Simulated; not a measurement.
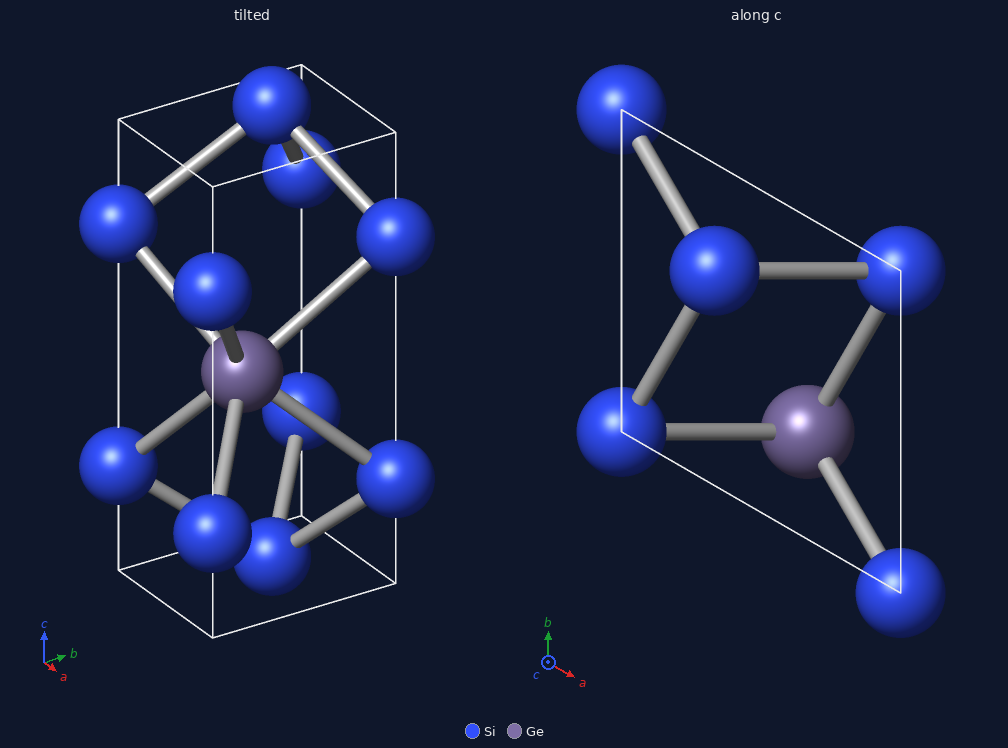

We look at a ball-and-stick model of the crystal slightly off an axis and along the c axis. The edges of the conventional unit cell are marked. Cell: a = 3.64 Å, b = 3.64 Å, c = 6.03 Å, α = 90.00°, β = 90.00°, γ = 120.00°.

The structure was taken from a structure type filled with these elements by a generator (whether the compound takes this form wasn't checked). Earlier steps of the study may have refined or changed the cell and positions. It was run through an electronic-structure code as a DFT input.

Q: What can be read from this drawing?

A: The solid is Si₃Ge. Symmetry: P-6m2 (No. 187), primitive hexagonal lattice. It has 4 atoms to the cell (3 Si, 1 Ge). Neighbours within bonding distance: Si 6 and Ge 6.

Setup: DFT PBE, scalar-relativistic, plane waves, PAW; 420 eV cutoff, a 12×12×8 grid in reciprocal space, Gaussian smearing of 0.1 eV, no spin polarisation.

Q: Metal or not?

A: No gap: in this calculation bands cross the Fermi level.

Q: Give the Bader charge of each element.

A: Si -0.10 to +0.08 e; Ge -0.06 e.

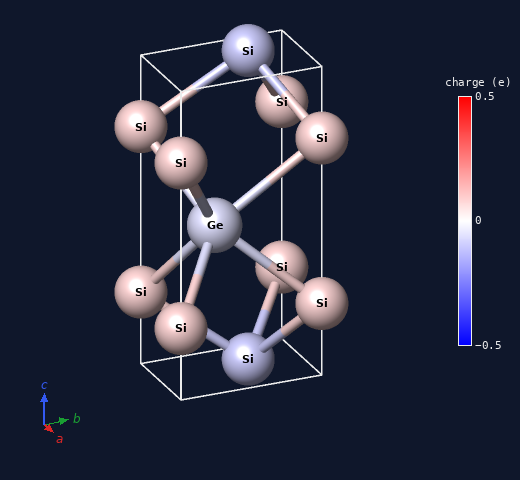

The atoms coloured by those charges. The run's cell of 4 atoms is drawn.

Q: Are forces and stress small enough to call this relaxed?

A: Yes. All forces vanish to within 0.01 eV/Å. The pressure is 0.0 GPa, close to zero.

Time and hardware: the PBE single point behind this (4 atoms in its input) took 82 s (wall time) on one thread of Arm Neoverse V1, with a peak memory of 0.43 GiB. Launch command: `dft run input.yaml --threads 1 --pin off --max-ram 2048MiB --backend cpu --events-out ev --progress --plain --runs-dir out`. The host was shared with other jobs. The program was a development build.
